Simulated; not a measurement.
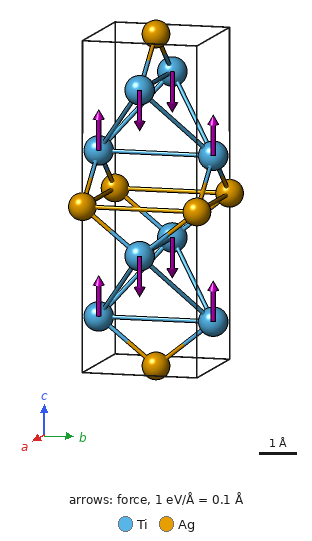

Starting geometry of solid Ti2Ag (a generated structure, set up in P4_2/nmc) (coarse preliminary run) with the computed forces as purple arrows. Style: ball-and-stick. Shown: the cell of the calculation, slightly off an axis.

Computed with DFT PBE, scalar-relativistic, plane waves, PAW. (plane-wave cutoff 420 eV; k-point mesh 6 × 6 × 2; occupations gaussian; smearing width 0.1 eV; no spin polarisation; cell and atoms relaxed; force threshold 0.04 eV/Å; at most 70 steps)

Is this structure relaxed? If not, where do the atoms go?

It isn't relaxed: the largest force vector, on Ti atoms, is 11.45 eV/Å. The atoms end up moving mostly along the starting forces (cosine between the two patterns 1.00). After 16 accepted moves (20 points after the start) the energy has fallen by 2783 meV per atom. The largest force component goes from 11 to 0.0053 eV/Å. The pressure goes from 75.29 to −0.13 GPa. The line search rejected the trial step at point 9 of the run, counted from 0. The SCF was repeated 3 times at an unchanged geometry on a basis and grid sized afresh for the cell, which shifted the energy by 116 meV per atom at most. The largest moves relative to the cell, 0.56 Å, are those of Ti atoms. Ag stays in place. Cell: a = b 3.251 → 2.798 Å (−13.9 %), c 9.187 → 14.120 Å (+53.7 %). Volume +13.9 %. Among the contacts that change: Ag–Ti 2.080 → 2.916 Å, Ag–Ag 3.251 → 2.798 Å, Ti–Ti 3.251 → 2.798 Å, Ti–Ti 3.046 → 2.774 Å. The space group stays P4_2/nmc (No. 137). The run took 110 s on 1 thread of Arm Neoverse V2 (shared host), peak memory 0.42 GiB.
